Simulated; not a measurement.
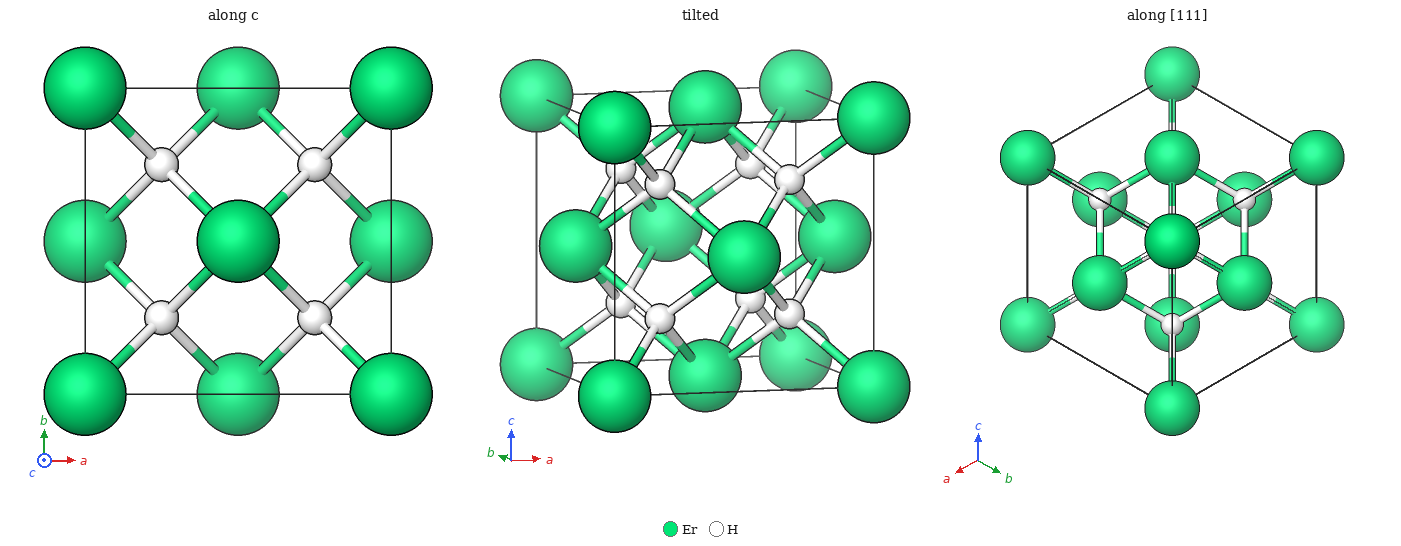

The crystal in a ball-and-stick representation, seen along the c axis, slightly off an axis and along [111]. The edges of the conventional unit cell are marked.

The box has a = 5.22 Å, b = 5.22 Å, c = 5.22 Å, α = 90.00°, β = 90.00°, γ = 90.00°.

Treated as bonds: Er–H up to 2.85 Å (cut-off distances).

### What composition does the cell have?

ErH2. The cell holds 4 Er, 8 H, counting shared atoms by their share.

### Lattice type?

Face-centred cubic.

### Name the space group.

Fm-3m (No. 225), with Er on 4a and H on 8c.

The starting point was a structure type known for this compound. Earlier steps of the study may have refined or changed the cell and positions. It was the input of a calculation with the program.

Time and hardware: the PBE single point behind this (3 atoms in its input) took 2 s on 2 threads of Arm Neoverse V1, with a peak memory of 0.33 GiB. The host was shared with other jobs. The program was a development build.
